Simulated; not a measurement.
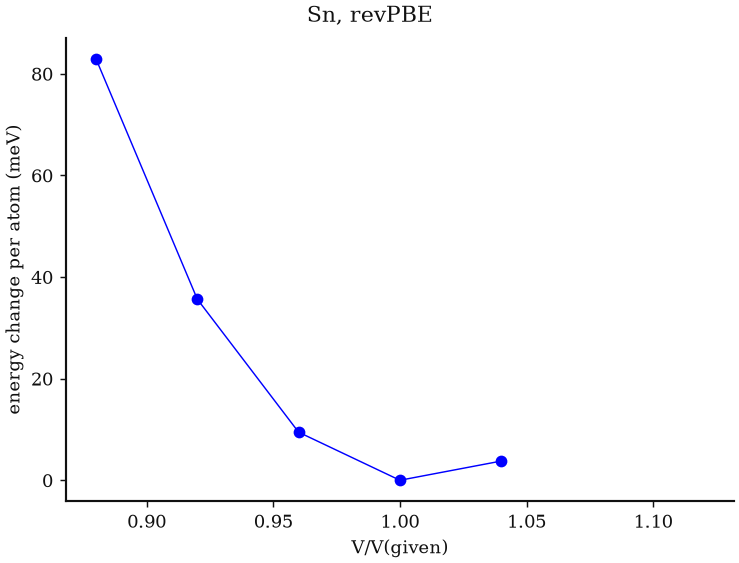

Plotted: energy change per atom against V/V(given) for Sn, space group Pm-3m (No. 221).

Cell as given: a = 3.106 Å, b = 3.106 Å, c = 3.106 Å, α = 90.00°, β = 90.00°, γ = 90.00°; 1 atom.

Calculation: plane-wave DFT, scalar-relativistic PAW made under PBE with cores redone for the functional, no dispersion; the given relaxed cell is scaled uniformly, energy at zero smearing counts from the unscaled cell, pressure at the given Fermi-Dirac smearing is positive in compression. Level: revPBE, no spin polarisation.

| setting | value |
| --- | --- |
| wave cutoff | 420 eV |
| smearing width | 0.1 eV |
| k mesh | 11×11×11 |

V(given) is 29.96 Å³/atom.

The points at V/V(given) 1.08 and 1.12 are left out of the plot. What values does the calculation give there?

| V/V(given) | energy change per atom (meV) |
| --- | --- |
| 1.08 | 18.07 |
| 1.12 | 40.69 |

Timing: 7 timed runs behind this (revPBE equation of state) needed 0.63 to 0.88 s of wall time each (median 0.65 s), on 2 threads (processor not recorded). The program was a development build.
